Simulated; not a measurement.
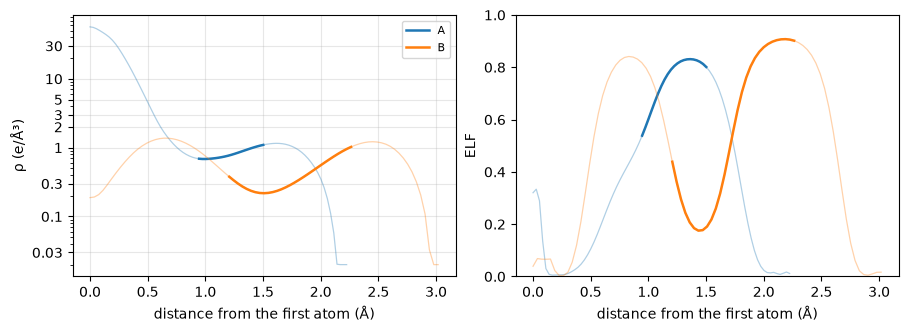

The picture shows: Ba2GeS4. Valence electron density and ELF along straight lines between neighbouring atoms. Thin, pale parts lie inside the atomic spheres.

Space group I-42m; a cell that goes back to a database of computed crystals (as listed there, or changed since), not necessarily the ambient phase; started from the Cu2HgI4-121 prototype, which need not be the ambient phase.

The calculation used DFT, PBEsol, plane waves, PAW.

The density is the valence pseudo-density of a PAW calculation; it isn't the true density close to the nuclei.

### Which curve belongs to which contact (Ba–S and Ge–S)? The first atom named is at distance zero.

Curve A: Ge–S (2.22 Å): the density is about 0.71 e/Å³ at the midpoint; the ELF peaks at about 0.85 in the valence shell of S, 0.9 Å from its nucleus, and is about 0.75 at the midpoint. Curve B: Ba–S (3.02 Å): ρ at the midpoint is about 0.22 e/Å³; the ELF peaks at about 0.90 in the valence shell of S, 0.8 Å from its nucleus, and drops to about 0.20 between the two atoms; a closed-shell, largely ionic contact.

Timing: the PBEsol relaxation behind this (7 atoms in its input) took 1.7 min on 4 threads of Arm Neoverse V2, with a peak memory of 0.7 GiB. The command was `dft run input.yaml --threads 4 --pin off --max-ram 4608MiB --backend cpu --events-out ev --progress --plain --runs-dir out`. The host was shared with other jobs. The program was a development build.
